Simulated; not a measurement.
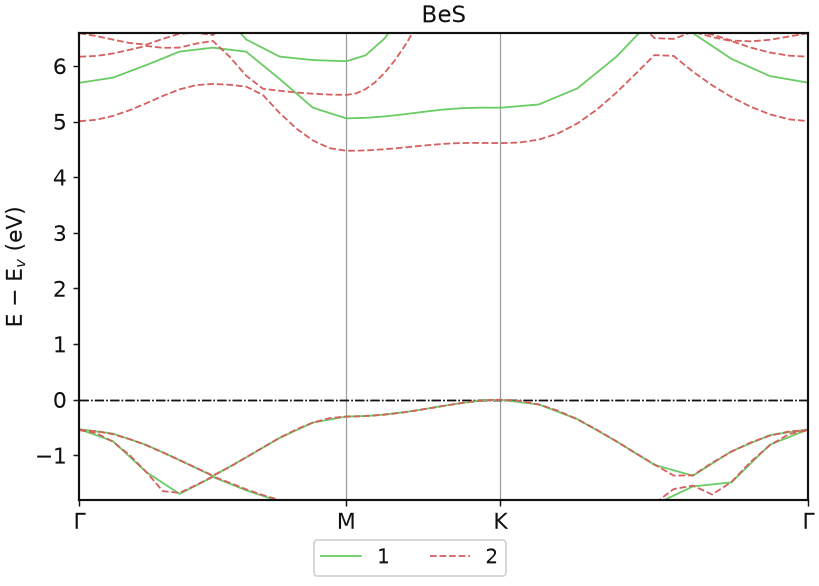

Band structures of BeS (slab), 2 atoms in the cell, honeycomb type, by two methods on the same cell. Each is counted from its own valence-band top.

Which curve is which? The methods: r2SCAN, PBE+D3(BJ).

Answer. 1 is r2SCAN; 2 is PBE+D3(BJ). r2SCAN gives a gap of 5.06 eV along the path and PBE+D3(BJ) gives a gap of 4.48 eV along the path.

Settings. r2SCAN: DFT r2SCAN, scalar-relativistic, plane waves, PAW, no spin polarisation, 9×9×1 k mesh, 500 eV cutoff, Gaussian smearing of 0.02 eV. PBE+D3(BJ): DFT PBE+D3(BJ), scalar-relativistic, plane waves, PAW, no spin polarisation, 9×9×1 k mesh, 420 eV cutoff, Gaussian smearing of 0.02 eV.

Wall time of the runs with 2 atoms in the input: r2SCAN single point, 21 s; PBE+D3(BJ) single point, 65 s. They ran on one thread (processor not recorded). Each time covers all that its run computed. The program was a development build.
